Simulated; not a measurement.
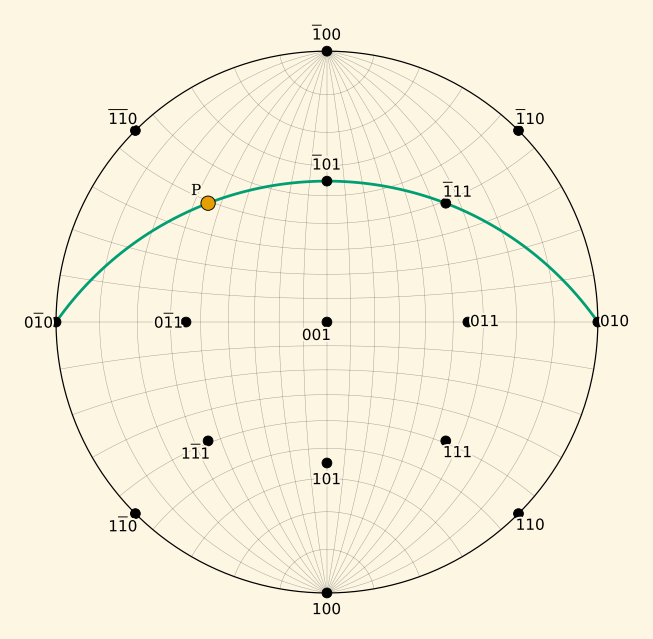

For InGaP₂, the input geometry of an electronic-structure calculation (not necessarily at equilibrium); the starting structure was generated, so it need not be a known form of this composition: stereographic projection of plane normals (upper hemisphere) centred on (0 0 1). All values are computed from the atomic coordinates in the standard setting (tolerance 0.002 Å).

a = 4.004 Å, b = 4.004 Å, c = 5.713 Å, α = 90.00°, β = 90.00°, γ = 90.00°.

Index the pole marked P.

Answer. P is (−1 −1 1), 63.6° from the centre.

Which zone does the coloured great circle trace?

Answer. The zone [1 0 1]: its poles satisfy h + l = 0.

What is the angle between the normals of (0 −1 0) and (0 0 1), and what are their d_hkl = 1/|g|?

Answer. 90.0°; d = 4.004 Å and 5.713 Å.

Timing: the calculation behind this (4 atoms in its input) took 8.3 s on one NVIDIA H100 GPU, with 2 threads of AMD EPYC 7R13 (Zen 3). The host was shared, so the time is rough. The program was a development build.
